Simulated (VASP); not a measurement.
## GePd: 7 runs along one coordinate

System: GePd (2 atoms in the cell).
Method: Kohn-Sham DFT of a periodic cell, r2SCAN, VASP PAW PBE potentials, recommended, no spin polarisation (VASP 6.6.1).

The 7 runs differ only in the geometry, by an even scaling of the cell at fixed fractional positions. The structure was built on a prototype by a generator; it need not be a known phase.

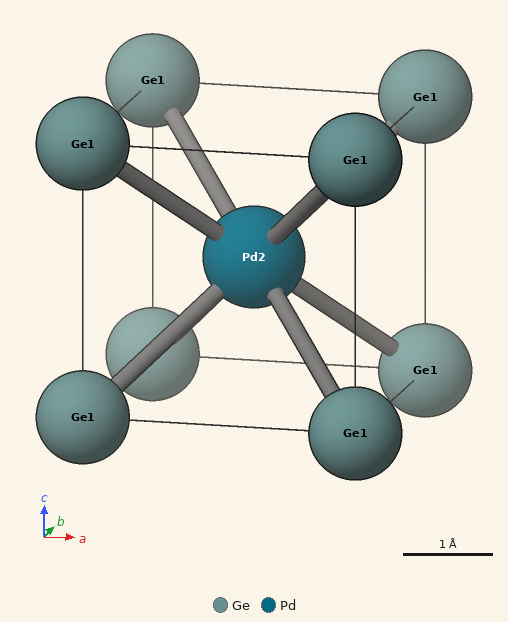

Figure 1. The structure of run 4 (ball-and-stick view of the cell of the calculation, seen slightly off an axis; atoms are numbered from 1 in the order of the input).

## INCAR of run 4
```
PREC     = Accurate       # precision mode
ENCUT    = 520            # plane-wave cutoff, eV
EDIFF    = 1E-6           # SCF threshold, eV
ISMEAR   = -1             # smearing method
SIGMA    = 0.05           # smearing width, eV
LREAL    = F              # projectors in reciprocal space
LASPH    = T              # aspherical terms in the spheres
NELM     = 100            # most SCF steps
ALGO     = Normal         # electronic algorithm
ISIF     = 2              # what is computed and relaxed
LWAVE    = F              # write WAVECAR
LCHARG   = F              # write CHGCAR
METAGGA  = R2SCAN         # meta-GGA
LMIXTAU  = T            
NBANDS   = 19             # bands
```

## KPOINTS of run 4
```
regular mesh
0
Gamma
  8 8 8
```

## POSCAR of run 4
```
GePd
1.0
    3.1716700000      0.0000000000      0.0000000000
    0.0000000000      3.1716700000      0.0000000000
    0.0000000000      0.0000000000      3.1716700000
Ge Pd
1 1
Direct
    0.0000000000      0.0000000000      0.0000000000
    0.5000000000      0.5000000000      0.5000000000
```

Command:
```bash
cat potpaw_PBE.64/Ge_d/POTCAR potpaw_PBE.64/Pd/POTCAR > POTCAR
mpirun -np 1 vasp_std > vasp.out
```

Lattice vectors (Å) and fractional positions of run 4:
```
   3.171670    0.000000    0.000000
   0.000000    3.171670    0.000000
   0.000000    0.000000    3.171670
Ge  0.000000  0.000000  0.000000
Pd  0.500000  0.500000  0.500000
```

Run 6 has the same physical settings and fractional positions; its lattice vectors (Å) are:
```
   3.213407    0.000000    0.000000
   0.000000    3.213407    0.000000
   0.000000    0.000000    3.213407
```

## Results, with one run withheld

| run | volume per atom (Å³) | free energy per atom, from the lowest run given (meV) | pressure (GPa) |
| --- | --- | --- | --- |
| 1 | 14.996 | 9.13 | 5.44 |
| 2 | 15.315 | 1.46 | 2.18 |
| 3 | 15.634 | 0.00 | −0.75 |
| 4 | 15.953 | 4.02 | −3.34 |
| 5 | 16.272 | 12.88 | −5.61 |
| 6 | 16.591 | ? | ? |
| 7 | 16.910 | 42.87 | −9.40 |

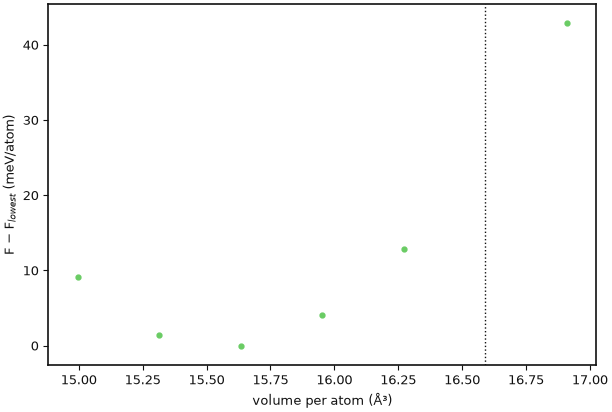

Figure 2. Free energy per atom of the runs given; the dotted line marks run 6.

Estimate the energy of run 6 from the others.

A cubic polynomial in V^(−2/3) (the Birch–Murnaghan form), fitted to the 6 runs given, misses them by under 0.01 meV per atom. With x = V^(−2/3) − 0.15864 Å⁻², it reads F = 1.8126 − 2146.2 x + 5.7527e+05 x² + 2.0391e+06 x³ (meV per atom). At run 6 it gives 26.00 meV per atom, and the run itself gives 26.00. The slope of the fit gives a pressure −dF/dV of −7.57 GPa there, and the run prints −7.63 GPa. The two needn't agree exactly: the fit is approximate, and the printed stress carries an error of its own. The fit has its minimum at 15.554 Å³ per atom, where V d²F/dV² gives 138 GPa: the bulk modulus at this level, since symmetry fixes the shape and the positions.

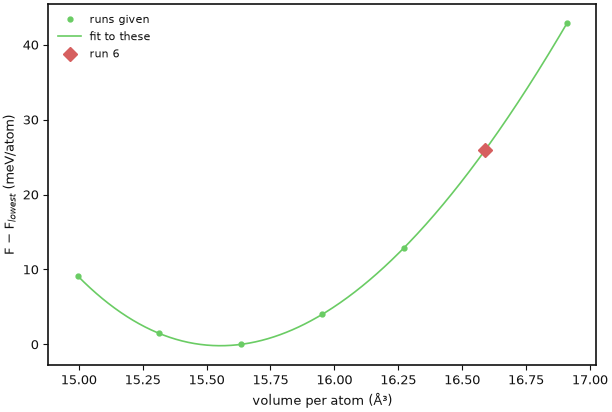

Figure 3. The fit and the withheld run.

## OSZICAR and lines of OUTCAR (run 6)
```
N       E                     dE             d eps       ncg     rms          rms(c)
DAV:   1     0.121410952023E+03    0.12141E+03   -0.13023E+04  1216   0.376E+03
DAV:   2    -0.282404245644E+02   -0.14965E+03   -0.14588E+03  1200   0.615E+02
DAV:   3    -0.413297241670E+02   -0.13089E+02   -0.13024E+02  1208   0.117E+02
DAV:   4    -0.416005118154E+02   -0.27079E+00   -0.27072E+00  1448   0.165E+01
DAV:   5    -0.416067452481E+02   -0.62334E-02   -0.62334E-02  1392   0.260E+00    0.681E+00
DAV:   6    -0.371962800882E+02    0.44105E+01   -0.61058E+00  1128   0.232E+01    0.484E+00
DAV:   7    -0.370907705921E+02    0.10551E+00   -0.62552E-01  1152   0.687E+00    0.225E+00
DAV:   8    -0.370959817898E+02   -0.52112E-02   -0.18806E-01  1240   0.306E+00    0.886E-01
DAV:   9    -0.370915972361E+02    0.43846E-02   -0.50460E-02  1168   0.225E+00    0.842E-02
DAV:  10    -0.370929186807E+02   -0.13214E-02   -0.55360E-03  1152   0.851E-01    0.642E-02
DAV:  11    -0.370932719833E+02   -0.35330E-03   -0.21223E-03  1120   0.552E-01    0.381E-02
DAV:  12    -0.370940577870E+02   -0.78580E-03   -0.62679E-04  1136   0.296E-01    0.612E-03
DAV:  13    -0.370940855034E+02   -0.27716E-04   -0.42737E-05  1320   0.644E-02    0.460E-03
DAV:  14    -0.370940940668E+02   -0.85634E-05   -0.26684E-06  1272   0.160E-02    0.293E-03
DAV:  15    -0.370940966098E+02   -0.25430E-05   -0.21276E-06  1064   0.143E-02    0.532E-04
DAV:  16    -0.370940967550E+02   -0.14524E-06   -0.17915E-07   576   0.467E-03
   1 F= -.37094097E+02 E0= -.37091227E+02  d E =-.574017E-02
[... from OUTCAR:]
  free energy    TOTEN  =       -37.09409676 eV
  energy without entropy =      -37.08835659  energy(sigma->0) =      -37.09122667
 E-fermi :   8.3416     XC(G=0): -13.3097     alpha+bet :-14.5274
  free  energy   TOTEN  =       -37.0940967550 eV
  energy  without entropy=      -37.0883565896  energy(sigma->0) =      -37.09122667
```

Wall times with 2 atoms in the input: r2SCAN single point, 38 s; r2SCAN equation of state (6 runs), 39 to 51 s each. They ran on one MPI rank of Intel Xeon Platinum 8488C (Sapphire Rapids). This isn't a like-for-like benchmark. The hosts were shared with other jobs, which can slow a run.
